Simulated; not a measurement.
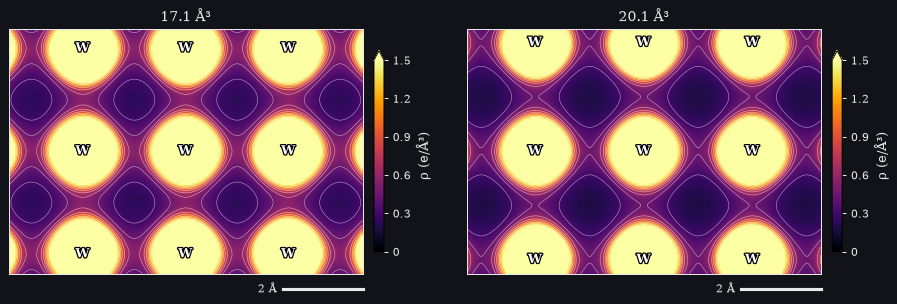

W. The valence electron density of cells scaled evenly to different volumes (given per atom above each panel), on the (010) plane of each (indices in the axes of the cell below), at one length scale and on one colour scale.

A generated structure, not necessarily the stable one.

Method: DFT, RPBE, plane waves (420 eV) with PAW, scalar-relativistic.

The largest cell:

```
W
1.0
     2.71894    0.00000    0.00000
     0.00000    2.71894    0.00000
     0.00000    0.00000    2.71894
W
1
Direct
  0.00000 0.00000 0.00000
```

| volume (Å³/atom) | W–W contact in the plane (Å) | ρ at its midpoint (e/Å³) | 
| --- | --- | --- |
| 17.12 | 2.577 | 0.556 | 
| 18.61 | 2.650 | ? | 
| 20.10 | 2.719 | 0.454 | 

**What values belong in the row with question marks?**

Over the known rows ln ρ falls by 1.43 per Å of W–W distance (the line through the two), which gives 0.501 e/Å³ at 2.650 Å; the calculation gives 0.508 e/Å³.

Run times: 3 timed runs behind this took 0.65 to 1 s of wall time each, on 2 threads (processor not recorded). The program was a development build.
